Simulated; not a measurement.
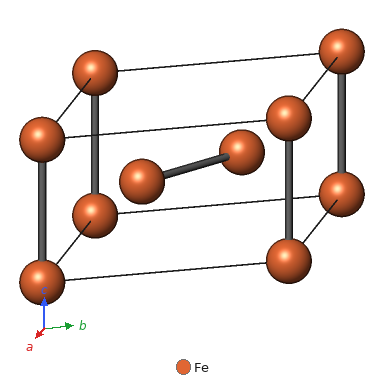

System: Fe, space group P6/mmm (No. 191). The picture shows the conventional cell.

The given structure:
```
Fe
1.0
     4.18019    0.00000    0.00000
    -2.09009    3.62015    0.00000
     0.00000    0.00000    2.37864
Fe
3
Cartesian
  0.0000 0.0000 0.0000
  0.0000 2.4134 1.1893
  2.0901 1.2067 1.1893
```

Calculation: plane-wave DFT, scalar-relativistic PAW made under PBE with cores redone for the functional, no dispersion; the given relaxed cell is scaled uniformly, energy at zero smearing counts from the unscaled cell, pressure at the given Fermi-Dirac smearing is positive in compression. Level: PBE, spin-polarised. The state reached is ferromagnetic.

```
       setting     value
   wave cutoff    420 eV
smearing width   0.05 eV
        k mesh  10×10×15
```

V(given) is 12.00 Å³/atom.

Predict the energy change per atom and pressure against V/V(given). The V/V(given) takes the values 0.88, 0.92, 0.96, 1.00, 1.04, 1.08, 1.12.

The energy change per atom is 93.50 meV at V/V(given) 0.88 and 62.71 meV at 1.12; the lowest computed point is at V/V(given) 1.00 (0.00 meV). The pressure falls from 16.58 GPa at V/V(given) 0.88 to −12.72 GPa at 1.12, and changes sign near 1.00.

```csv
V/V(given),energy change per atom (meV),pressure (GPa)
0.88,93.50,16.58
0.92,40.80,14.77
0.96,9.05,6.34
1.00,0.00,-0.18
1.04,8.49,-5.31
1.08,30.20,-9.17
1.12,62.71,-12.72
```

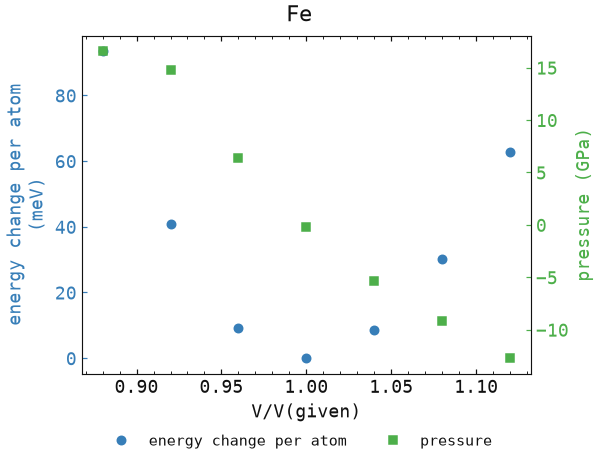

Note: search for a lower magnetic state is off.

Cost: 7 timed runs behind this (PBE equation of state; inputs of 3 atoms) took 33 to 49 s of wall time each (median 40 s), on one thread of Intel Xeon Platinum 8259CL (Skylake/Cascade Lake). Launch command: `dft run input.yaml --threads 1 --pin off --max-ram 3584MiB --backend cpu --events-out ev --progress --plain --runs-dir out`. The hosts were shared with other jobs. The program was a development build.
